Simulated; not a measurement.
**MgSe: density, localisation and related maps**

```
Mg Se
1.0
     2.88880    2.88880    0.00000
    -3.05829    3.05829    0.00000
     0.00000    0.00000    5.94708
Mg Se
2 2
Direct
  0.50000 0.50000 0.49472
  0.00000 0.00000 0.99472
  0.50000 0.00000 0.25528
  0.00000 0.50000 0.75528
```

Space group Imm2; started from the zincblende prototype, which need not be the ambient phase; changed on purpose from its base cell (shear xy strain -5.7%).

Level of theory: DFT, r2SCAN, plane waves, PAW.

The density is the valence pseudo-density of a PAW calculation; it isn't the true density close to the nuclei.

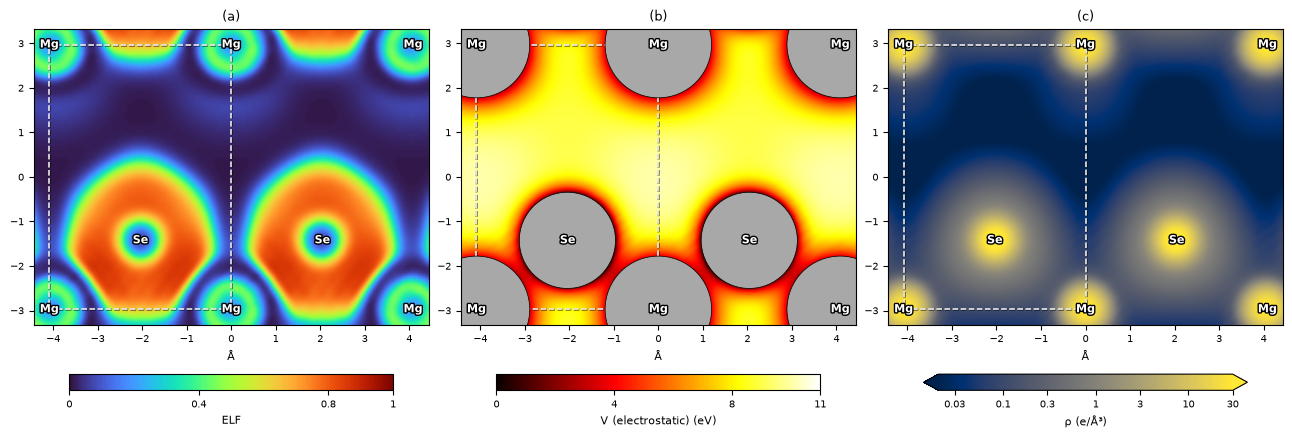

Figure 1. (a) ELF; (b) electrostatic potential (local pseudopotential plus Hartree) felt by an electron; (c) valence electron density on the (010) plane of the conventional cell. Grey discs cover the atomic cores in the potential map.

> Interpret the plot.

Atoms in the plane: Mg and Se. Mg–Se (2.56 Å): ρ at the midpoint is about 0.35 e/Å³; the ELF is about 0.85 at the midpoint: a largely ionic contact. Between the atoms the lowest density in this plane is 0.01 e/Å³. Outside the cores the potential energy rises away from the atoms and is highest about 2.4 Å from the nearest atoms; its zero is arbitrary.

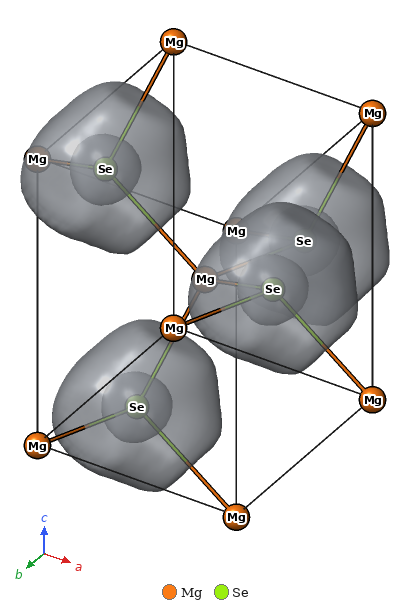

Figure 2. Isosurface of the ELF at 0.7 (grey), seen at an oblique angle. Only the valence region is drawn (cores and ρ < 0.01 e/Å³ removed). Sticks mark near contacts.

> Describe the localisation domains.

At this value the surface marks out two regions wrapped around Se (the valence shell of each), counted in one cell of 4 atoms. Regions shared between cells count once.

> Does the calculation make it a metal, or give it a gap?

It is gapped, with a Kohn–Sham gap of 3.1 eV at the computed k-points (the band edges may lie off the mesh, which would make the gap smaller).

Timing: the r2SCAN single point behind this (2 atoms in its input) took 7.7 s of wall time on 4 threads of Intel Xeon Platinum 8375C (Ice Lake). Launch command: `dft run input.yaml --threads 4 --pin off --max-ram 3686MiB --backend cpu --events-out ev --progress --plain --runs-dir out`. The host was shared, and the program was a development build.
